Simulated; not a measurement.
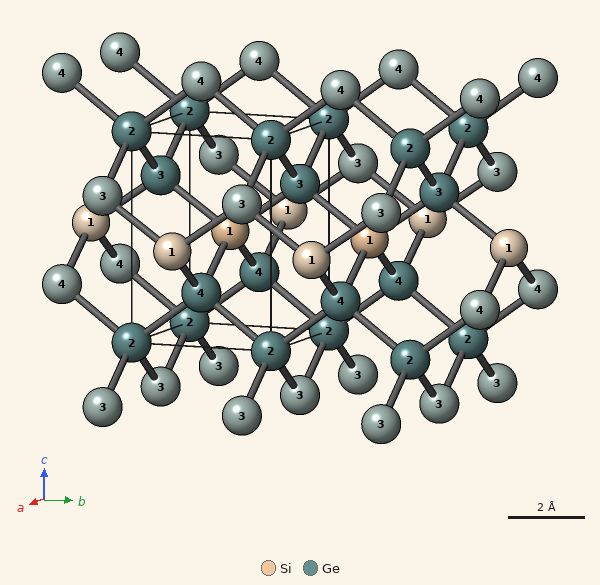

Figure 1. The structure (ball-and-stick view of the cell of the calculation, repeated 1 × 2 × 1, seen slightly off an axis; neighbours outside the cell are drawn fainter; atoms are numbered from 1 in the order of the input). An atom can appear more than once, as a periodic image. Near neighbours in the periodic cell (some may lie outside the picture): Si has 4 Ge at 2.44 Å; Ge has 4 Ge at 2.48 Å; Ge has 2 Ge at 2.48 Å and 2 Si at 2.44 Å.

**Ge3Si: band-structure calculation**

Ge3Si (P-4m2, 4 atoms in the cell), computed with DFT LDA, scalar-relativistic, plane waves, PAW, no spin polarisation.

The structure was made by a generator, so it may or may not be a known phase. Figures and captions count atoms from 1; the log counts them from 0 in places.

## The input
```yaml
crystal:
  lattice:
    - [4.0126314324, 0.0, 0.0]
    - [0.0, 4.0126314324, 0.0]
    - [0.0, 0.0, 5.6797824734]
  atoms:
    - { symbol: Si, position: [0.5, 0.5, 0.5] }
    - { symbol: Ge, position: [0.0, 0.0, 0.0] }
    - { symbol: Ge, position: [0.5, 0.0, 0.743543941] }
    - { symbol: Ge, position: [0.0, 0.5, 0.256456059] }
basis:
  ecutwfc: 420
kpoints:
  mp_grid: { grid: [10, 10, 6] }
  band_path:
    path:
      - [[0.0, 0.0, 0.0], [0.0, 0.5, 0.0], [0.5, 0.5, 0.0], [0.0, 0.0, 0.0], [0.0, 0.0, 0.5], [0.0, 0.5, 0.5], [0.5, 0.5, 0.5], [0.0, 0.0, 0.5]]
      - [[0.0, 0.5, 0.0], [0.0, 0.5, 0.5]]
      - [[0.5, 0.5, 0.0], [0.5, 0.5, 0.5]]
    npoints: 14
hamiltonian:
  xc: lda
scf:
  occupations: { method: gaussian, width: 0.01 }
  n_extra_bands: 10
output:
  forces: true
  stress: true
  eigenvalues: true
  populations: true
  dos: { projected: true, de: 0.02, nscf_kmesh: { grid: [12, 12, 8] } }
  bader: true
  write_density: true
  write_potential: true
  elf: true
  volumetric_format: npy
```

Hardware: 1 thread of Intel Xeon @ 2.50GHz (Skylake/Cascade Lake), 189 GiB of memory available, shared host.

Command:
```bash
dft run input.yaml --threads 1 --pin off --max-ram 2560MiB --backend cpu --events-out ev --progress --plain --runs-dir out
```

## What the program printed
```
scf.n_extra_bands = 10 over 23 filled bands (N_el = 46.0): the run solves 33 bands
Engine: dft, x86_64-unknown-linux-gnu
Pseudopotentials: kind: paw
Pseudopotential: Si, paw, valence charge 4, recommended cutoff 420 eV (normal), Si.paw
Pseudopotential: Ge, paw, valence charge 14, recommended cutoff 420 eV (normal), Ge.paw
Functional definition: SPW92
  exchange = slater_x
  correlation = pw_c
Crystal: 4 atoms, lattice volume = 91.451 Å³
Basis set: ecut = 420 eV, 1803 PW (Γ)
Bands: 33, of which v1, the nominal top of the filled ones, is band 23 counted from 1 (22 counted from 0)
Symmetry: 8 space group operations
Space group: P-4m2 (ITA 115), of the structure as read, at distance tolerance 4.5e-5 Å
k-points: 84 of 600 (time reversal used)
Non-local potential: Si, projectors of the file, l = 0: 2, l = 1: 2, l = 2: 2
Non-local potential: Ge, projectors of the file, l = 0: 2, l = 1: 2, l = 2: 3, l = 3: 1
PAW form: soft (Blöchl's): semilocal exchange-correlation on the pseudo side does not see the compensation charge
PAW frozen core: Si, regenerated for the run's functional, and the local potential with it (the file was generated under x = pbe(κ = 0.804, μ = 0.2195149727645171), c = pbe(β = 0.06672455060314922))
PAW frozen core: Ge, regenerated for the run's functional, and the local potential with it (the file was generated under x = pbe(κ = 0.804, μ = 0.2195149727645171), c = pbe(β = 0.06672455060314922))
PAW one-centre angular grid: Si, 110 points (default); XC on 64 Gauss nodes
PAW one-centre angular grid: Ge, 590 points (default); XC on 64 Gauss nodes
Initial density: superposition of atomic densities (neutral atoms: chi_scale 0, normalization atom), corrected by the library's trained network
Initial wavefunctions: pseudopotential atomic-orbital guess
Functional: x = slater, c = lda
SCF iter   1: F=—  HF=-13255.699545 eV  |F-HF|=—  |Δ(HF+E_count)|=         —  Δρ=5.02e-3  dr2=1.59e-2  ethr=1.77e-3  ⟨swp⟩=6.2  Hψ=12528  notcnv=0  defer=2
preconditioner: auto → Resta (q_TF=auto, 2.433 Å⁻¹)  ε∞=2.3  [insulator: Δε(μ)=0.012 eV  Ē_g=22.862 eV  σ=0.010 eV  W_gap=0.59  n_scr=20 (ndim 8)  ℏωp=26.3 eV  f_vac=0.039  D(μ)=0.54/eV (n_scr^D=0)  ε∞_Penn≈2.3]
SCF iter   2: F=—  HF=-13255.694836 eV  |F-HF|=—  |Δ(HF+E_count)|=   4.71e-3  Δρ=2.81e-3  dr2=3.44e-3  ethr=3.46e-5  ⟨swp⟩=2.2  Hψ=4041  notcnv=0  defer=295
SCF iter   3: F=—  HF=-13255.694649 eV  |F-HF|=—  |Δ(HF+E_count)|=   1.87e-4  Δρ=6.85e-4  dr2=5.32e-4  ethr=7.49e-6  ⟨swp⟩=2.0  Hψ=4952  notcnv=0  defer=296
SCF iter   4: F=—  HF=-13255.694307 eV  |F-HF|=—  |Δ(HF+E_count)|=   3.42e-4  Δρ=2.11e-4  dr2=4.39e-5  ethr=1.16e-6  ⟨swp⟩=2.0  Hψ=4952  notcnv=0  defer=296
SCF iter   5: F=—  HF=-13255.694311 eV  |F-HF|=—  |Δ(HF+E_count)|=   3.67e-6  Δρ=4.27e-5  dr2=2.44e-6  ethr=9.55e-8  ⟨swp⟩=2.1  Hψ=3987  notcnv=0  defer=296
SCF iter   6: F=—  HF=-13255.694312 eV  |F-HF|=—  |Δ(HF+E_count)|=   8.02e-7  Δρ=1.42e-5  dr2=1.64e-7  ethr=5.31e-9  ⟨swp⟩=3.0  Hψ=4616  notcnv=0  defer=296
SCF iter   7: F=-13255.694312 eV  HF=-13255.694312 eV  |F-HF|=7.19e-8  |Δ(HF+E_count)|=   7.82e-8  Δρ=5.49e-6  dr2=2.94e-8  ethr=2.17e-10  ⟨swp⟩=12.9  Hψ=19557  notcnv=0
SCF 1 converged in 7 iterations: F = -13255.694312 eV  dr2 = 2.94e-8
  greatest PAW one-centre occupation: 0.998 electrons in one spin orbital (limit 2), on the Ge atom at site 1 (counted from 0), in its partial waves of l = 2
```

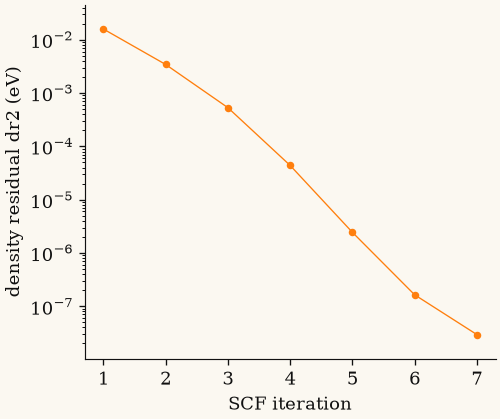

Figure 2. Convergence of the self-consistent field: density residual dr2 against the SCF iteration. The residual falls at every step.

```
NSCF: frozen V_eff on 129 k-points
NSCF: frozen V_eff on 140 k-points
SCF converged after 7 iterations
Free energy (F): -13255.694312 eV
Harris-Foulkes:  -13255.694312 eV  (|F-HF|=7.19e-8)
Internal energy: -13255.694298 eV  (E = F + TS)
E sigma→0 (E₀):  -13255.694305 eV
Entropy (-TS):   -0.000014 eV (-0.004 meV/atom)
Fermi energy:    7.291845 eV
--- Per-component energies (eV) ---
  E_band       = -490.038500
  E_kinetic    = 373.996394
  E_local      = -7918.525536  (includes V_loc(G=0)·N_el)
  E_nonlocal   = 1291.067077
  E_hartree    = 3479.267853
  E_xc         = -279.467431
  E_vxc        = -241.309136  (∫ρ·V_xc dr)
  E_paw        = -6309.873671  (= ΣΔE_a)
  E_vpaw       = -953.807018  (= ΣTr[D̂ρ^β])
  E_aug_tail   = 0.000942  (compensation charges beyond the density's cutoff)
  E_ewald      = -3897.969236
  E_core_change = 5.809309  (= ΣΔE_core)
  E_smearing   = -0.000014  (= −TS)
  E_closure    = 0.000000  (closes the sum)
  Σ components = -13255.694312   (vs F -13255.694312, Δ=0.00e0)
--- Forces (eV/Å), atoms counted from 1 ---
  atom   1  Si    -0.00000000     0.00000000     0.00000000
  atom   2  Ge    -0.00000000     0.00000000     0.00000000
  atom   3  Ge     0.00000000     0.00000000     0.06711427
  atom   4  Ge     0.00000000     0.00000000    -0.06711427
  max |Σ_I F_I| component: 4.16e-17 eV/Å
--- Stress (GPa, compression-positive) ---
       -4.265173       0.000000      -0.000000
        0.000000      -4.265173       0.000000
       -0.000000       0.000000      -4.373802
  P = ⅓ Tr σ = -4.3014 GPa (-43.014 kbar)
--- Band table (eV; the first three rows and the last of 84) ---
  k-point 0: bands = ["-17.4836", "-17.4836", "-17.4396", "-17.4249", "-17.3971", "-17.3236", "-17.3220", "-17.3220", "-17.3208", "-17.3034", "-17.2525", "-17.2458", "-17.2409", "-17.2048", "-17.2048", "-5.0687", "-1.4843", "-1.0418", "4.3652", "4.3652", "7.2074", "7.2821", "7.2821", "7.4888", "7.9442", "8.0939", "9.7647", "9.7647", "9.8262", "13.6949", "15.9984", "16.1852", "16.3914"]
  k-point 1: bands = ["-17.4836", "-17.4836", "-17.4397", "-17.4249", "-17.3969", "-17.3240", "-17.3216", "-17.3216", "-17.3202", "-17.3040", "-17.2521", "-17.2459", "-17.2408", "-17.2052", "-17.2052", "-4.9590", "-2.3911", "0.0035", "4.4760", "4.4760", "5.8267", "6.8464", "6.8464", "7.7619", "8.4507", "8.9239", "9.5195", "10.3377", "10.3377", "14.2601", "15.0644", "15.6509", "15.6509"]
  k-point 2: bands = ["-17.4837", "-17.4837", "-17.4399", "-17.4248", "-17.3964", "-17.3242", "-17.3208", "-17.3208", "-17.3198", "-17.3051", "-17.2515", "-17.2460", "-17.2408", "-17.2059", "-17.2059", "-4.6340", "-3.3167", "1.3355", "4.3217", "4.8007", "4.8007", "6.0814", "6.0814", "7.8647", "8.8049", "9.2706", "10.0449", "11.5088", "11.5088", "13.8664", "14.3058", "14.3058", "15.5462"]
  k-point 83: bands = ["-17.4944", "-17.4603", "-17.4603", "-17.3952", "-17.3667", "-17.3265", "-17.3115", "-17.3115", "-17.3113", "-17.3034", "-17.3034", "-17.2703", "-17.2228", "-17.2228", "-17.1923", "-1.3980", "-1.3980", "-1.2859", "-0.5441", "3.4891", "3.5514", "3.5611", "3.5611", "11.3519", "11.3519", "11.5105", "11.6542", "11.7993", "11.7993", "11.8046", "11.9865", "16.8493", "17.8834"]
--- Löwdin populations: 4 sites ---
  site symbol       q [e]
     0     Si      3.8770
     1     Ge     13.9778
     2     Ge     14.0275
     3     Ge     14.0275
  spilling = 0.001963 (of n_electrons = 46.000000)
--- Bader charges: 4 sites ---
  site symbol  charge [e]  shift [e]
     0     Si      0.2603     0.0025
     1     Ge      0.0017     0.0001
     2     Ge     -0.1310     0.0013
     3     Ge     -0.1310     0.0013
  estimated error of the sums over rays = 2.1e-4 e
```

## File bader_charges.tsv
```
# site	symbol	x_ang	y_ang	z_ang	partial_charge_e	electrons	volume_ang3	relative_density_drop	shared_charge_e	partial_wave_shift_e
# quadrature_error_electrons = 2.1e-4
0	Si	2.0063	2.0063	2.8399	0.26030	13.73970	20.80	-	0.26030	0.00250
1	Ge	0.0000	0.0000	0.0000	0.00170	31.99830	23.23	-	0.00170	0.00009
2	Ge	2.0063	0.0000	4.2232	-0.13100	32.13100	23.71	-	-0.13100	0.00130
3	Ge	0.0000	2.0063	1.4566	-0.13100	32.13100	23.71	-	-0.13100	0.00130
```

## File populations.tsv
```
# site	symbol	l	j	q
# orbitals = lowdin
# n_electrons = 46.000000
# spilling = 0.001963
0	Si	0_3S	-	1.245383
0	Si	1_3P	-	2.631632
1	Ge	0_4S	-	1.357129
1	Ge	1_4P	-	2.623948
1	Ge	2_3D	-	9.996697
2	Ge	0_4S	-	1.346597
2	Ge	1_4P	-	2.684560
2	Ge	2_3D	-	9.996297
3	Ge	0_4S	-	1.346597
3	Ge	1_4P	-	2.684560
3	Ge	2_3D	-	9.996297
```

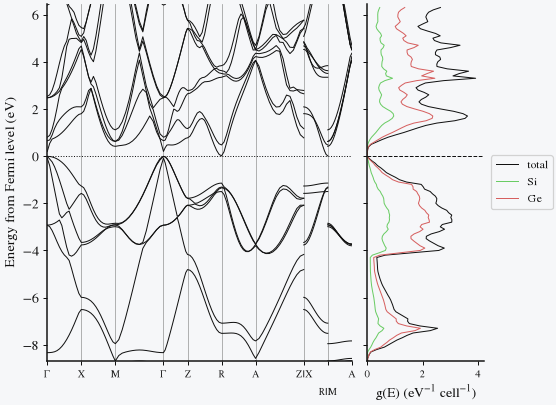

Figure 3. Band structure along Γ–X–M–Γ–Z–R–A–Z|X–R|M–A and density of states (projected on Löwdin-orthogonalised atomic shells), with energies from the Fermi level.

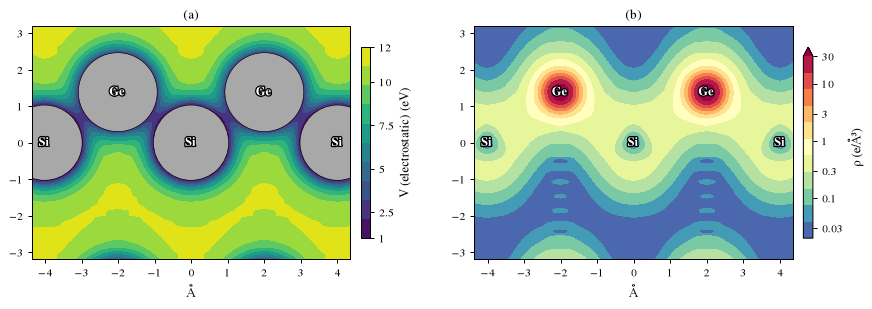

Figure 4. (a) electrostatic potential energy of an electron; (b) valence charge density (pseudo) on the (100) plane of the conventional cell. Grey discs, where drawn, cover atomic cores. Si–Ge (2.44 Å): the density is about 0.51 e/Å³ at the midpoint. The density dies away to nearly zero in the voids. Outside the cores the potential energy rises away from the atoms and is highest about 2.5 Å from the nearest atoms; outside the discs it spans about 10 eV, and its zero is arbitrary. The plotted fields are those of the smooth pseudo-waves, so they aren't physical inside the PAW spheres.

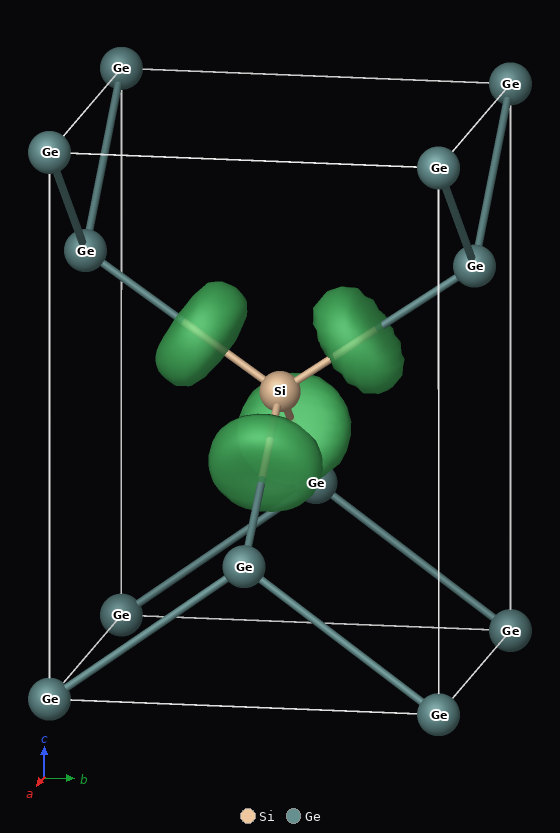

Figure 5. Isosurface of the ELF at 0.8 (green), seen slightly off an axis. Only the valence region is drawn (cores and ρ < 0.01 e/Å³ removed). Sticks mark near contacts. The outline is the cell set on symmetry axes. Values along some short contacts: Si–Ge (2.44 Å): the ELF peaks at about 0.90 between the atoms (a covalent bond).

## Results in brief

```csv
quantity,value
outcome,converged
space group (tolerance 0.01 Å),P-4m2 (115)
electrons treated,46
free energy,−13255.6943 eV
Fermi energy,7.292 eV
gap on the k-point mesh,0.02 eV
gap on the band path,0.02 eV
pressure,−4.30 GPa
largest force (length of the vector),0.067 eV/Å
wall time,3.4 min
peak memory,0.55 GiB
```
